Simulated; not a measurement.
In₃₁CP₃₂: several calculations on one system

### Relaxation

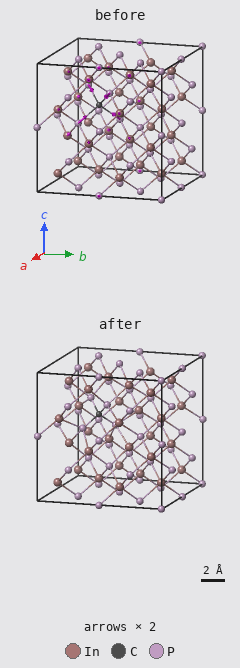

The structure of a defect cell of composition In₃₁CP₃₂ (cell charge −1) before (top) and after (bottom) a relaxation, at one scale. The purple arrows give the displacements, magnified 2 times.

A ball-and-stick model of the cell of the calculation (origin shifted), seen slightly off an axis.

Level of theory: DFT, PBEsol, PAW, plane waves. Settings: plane-wave cutoff 420 eV; k-point mesh 1 × 1 × 1; mesh shifted by (0.25, 0.25, 0.25); no spin polarisation; atoms relaxed in a fixed cell; force threshold 0.03 eV/Å; at most 80 steps.

What changed between the two?

Answer. The atom that moves furthest is a P atom (0.58 Å along [1 −1 1]). Largest moves by element: P 0.58 Å, In 0.24 Å, C 0.05 Å. The cell doesn't change. Among the contacts that change: C–P 2.588 → 2.002 Å, C–P 2.545 → 2.004 Å, C–P 2.526 → 2.002 Å, In–P 2.494 → 2.659 Å. Bond angles that change, for instance: P–In–P 108.6° → 121.7°, In–P–In 110.5° → 97.6°, P–In–P 108.2° → 121.1°. After 6 geometry steps the energy has fallen by 2.457 eV per cell of the calculation. The largest force component goes from 1.2 to 0.0062 eV/Å.

Limits of the set-up: the cell is charged, on a uniform background, and energies carry no finite-size correction.

### Relaxation

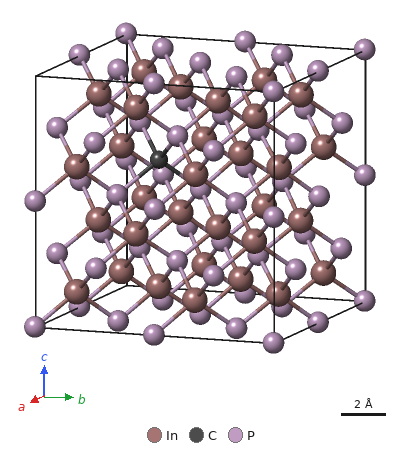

This is the input geometry for a relaxation of a defect cell of composition In$_{31}$CP$_{32}$. A ball-and-stick model of the cell of the calculation (origin shifted), seen slightly off an axis.

Level of theory: DFT, PBEsol, PAW, plane waves.

Set-up: plane-wave cutoff 420 eV; k-point mesh 1 × 1 × 1; mesh shifted by (0.25, 0.25, 0.25); collinear spin; atoms relaxed in a fixed cell; force threshold 0.03 eV/Å; at most 80 steps.

```xyz
64
Lattice="11.7560 0.0000 0.0000 0.0000 11.7560 0.0000 0.0000 0.0000 11.7560" Properties=species:S:1:pos:R:3 pbc="T T T"
In   11.7403   11.7526   11.7452
In   11.7321    0.0055    5.8758
In    0.0222    5.8925    0.0039
In   11.7155    5.8635    5.8701
In    5.8566    0.0196   11.7463
In    5.8517    0.0527    5.9134
In    5.8723    5.8767   11.7286
In    2.9530    2.9304   11.7540
In    2.9310    2.9383    5.8683
In    2.9460    8.8101    0.0145
In    2.9415    8.8161    5.8879
In    8.8030    2.9618    0.0253
In    8.8120    2.9706    5.8767
In    8.8200    8.7879    0.0074
In    8.7710    8.8095    5.8856
In    2.9289   11.7503    2.9356
In    2.9195    0.0144    8.8158
In    2.9362    5.8492    2.9497
In    2.9478    5.8518    8.8130
In    8.8278   11.7243    2.9575
In    8.8137   11.7475    8.7964
In    8.8148    5.8855    2.9207
In    8.8412    5.9111    8.8333
In   11.7175    2.9177    2.9495
In   11.7350    2.9115    8.8292
In   11.7492    8.8467    2.9317
In    0.0126    8.8584    8.8231
In    5.8768    2.9091    2.8962
In    5.8893    2.9455    8.7933
In    5.8757    8.8142    2.9324
In    5.9068    8.8195    8.8456
C     5.8893    5.9040    5.9000
P     1.4650    1.4383    1.4772
P     1.4427    1.4808    7.3426
P     1.4597    7.3189    1.4525
P     1.4357    7.3456    7.3765
P     7.3706    1.4484    1.4836
P     7.3397    1.4407    7.3593
P     7.3599    7.3600    1.5130
P     7.3493    7.3726    7.3460
P     4.4194    4.3956    1.4583
P     4.4228    4.4151    7.3521
P     4.4183   10.2390    1.4743
P     4.3776   10.2435    7.3145
P    10.2589    4.4680    1.4572
P    10.2741    4.4022    7.3374
P    10.3040   10.2824    1.4947
P    10.2590   10.2715    7.3326
P     4.4213    1.4767    4.4114
P     4.4350    1.4289   10.2783
P     4.4091    7.3936    4.3874
P     4.3806    7.3635   10.2815
P    10.2963    1.4865    4.4220
P    10.2760    1.4677   10.2921
P    10.2787    7.3757    4.4179
P    10.3175    7.3485   10.2969
P     1.4573    4.4171    4.3981
P     1.4504    4.3978   10.2699
P     1.4710   10.3135    4.4392
P     1.5091   10.2950   10.3409
P     7.3537    4.4011    4.4100
P     7.3351    4.4435   10.2681
P     7.3441   10.2607    4.3977
P     7.3296   10.2744   10.2969
```

Where does the relaxation end?

Answer. The largest moves, 0.58 Å, are those of P40 and P51. P51 goes along [1 −1 1]. By element the largest moves are P 0.58 Å, In 0.21 Å, C 0.05 Å. The lattice vectors keep their values. Near-neighbour distances that change, for instance: C32–P51 2.588 → 1.995 Å, C32–P61 2.574 → 1.997 Å, C32–P42 2.545 → 1.995 Å, C32–P40 2.526 → 1.991 Å. Bond angles that change, for instance: In11–P51–In30 111.4° → 99.5°, P35–In18–P51 108.2° → 120.0°, P37–In28–P61 108.9° → 120.0°. Over 5 geometry steps the energy falls by 2.966 eV per cell of the calculation. The largest force component goes from 1.3 to 0.015 eV/Å. Cost: 16 s on 1 × NVIDIA GB300 Max-Q with 8 threads of Arm Neoverse-V2, peak memory 2.1 GiB.

After the run, drawn alike:

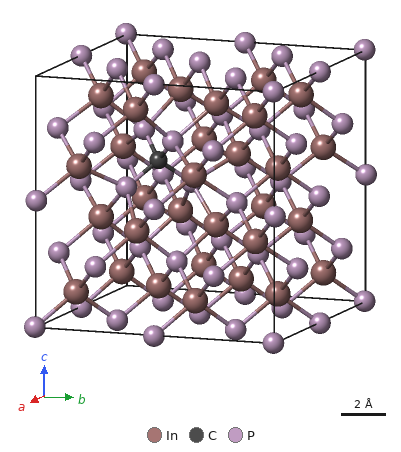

### Defect

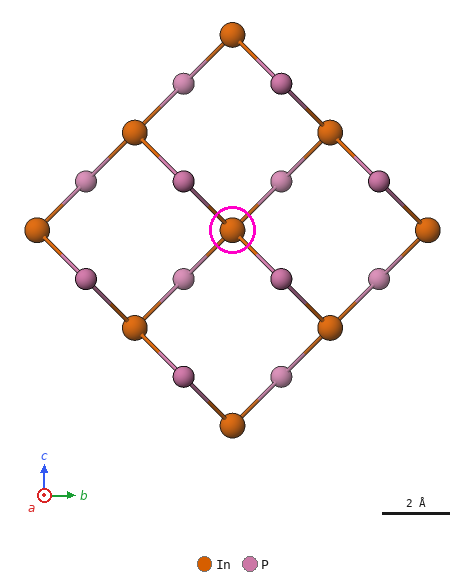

Perfect InP. The picture is a ball-and-stick view of the atoms within 6.0 Å of one point, in a slice 3.4 Å thick across the line of sight, seen along the a axis.

Method: DFT, PBEsol, PAW, plane waves. Set-up: plane-wave cutoff 420 eV; k-point mesh 1 × 1 × 1; mesh shifted by (0.25, 0.25, 0.25); no spin polarisation. Fermi-Dirac smearing of 0.01 eV. A uniform background neutralises the charged cell. The axes drawn are those of the host's conventional cell.

An indium atom is replaced by carbon at the ringed place, in charge state −1. The supercell has 64 sites, and the atoms are relaxed at the host's cell.

Question: How do the neighbours respond?

Answer: In the host the In atom has 4 P at 2.55 Å; the C atom ends with 4 P at 2.00 Å. Of the host's atoms, a phosphorus atom moves furthest from its site, by 0.55 Å.

The relaxed defect, seen from the same direction:

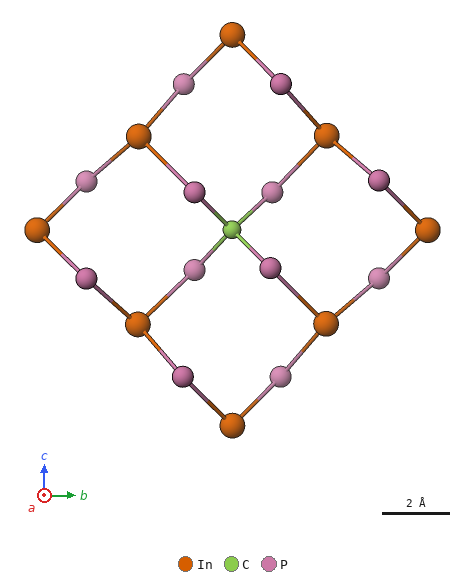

Limits of the set-up: the cell is charged, on a uniform background, and energies carry no finite-size correction.

### Defect

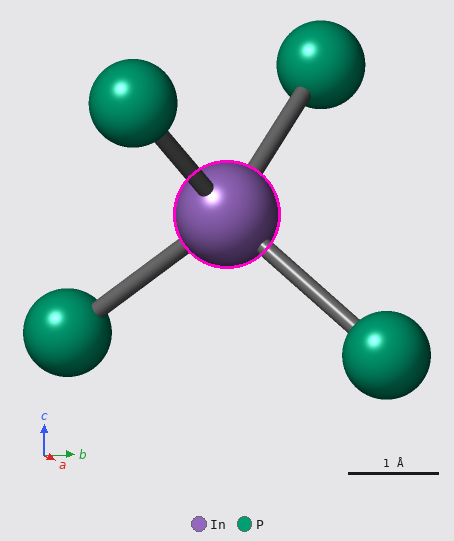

Perfect InP. Style: ball-and-stick. Shown: the atoms within 3.8 Å of one point, slightly off an axis.

These are results of DFT, PBEsol, PAW, plane waves, not measurements. (plane-wave cutoff 420 eV; k-point mesh 1 × 1 × 1; mesh shifted by (0.25, 0.25, 0.25); collinear spin) Fermi-Dirac smearing of 0.01 eV. The axes drawn are those of the host's conventional cell.

An indium atom is replaced by carbon at the ringed place, in charge state 0. The supercell has 64 sites, and the atoms are relaxed at the host's cell.

### Predict the relaxed surroundings of the defect.

In the host the In atom has 4 P at 2.55 Å; the C atom ends with 4 P at 1.99 to 2.00 Å. Of the host's atoms, a phosphorus atom moves furthest from its site, by 0.57 Å. The cell's net moment is 1.00 μB.

The relaxed defect, seen from the same direction:

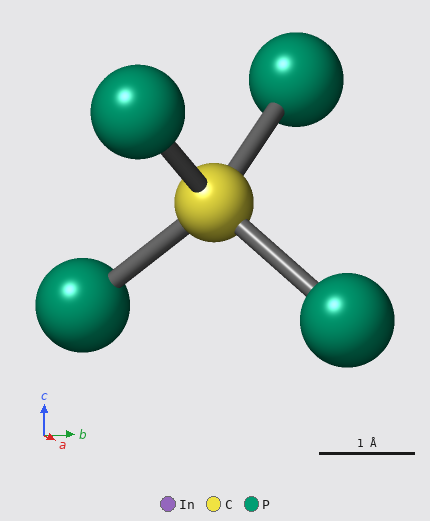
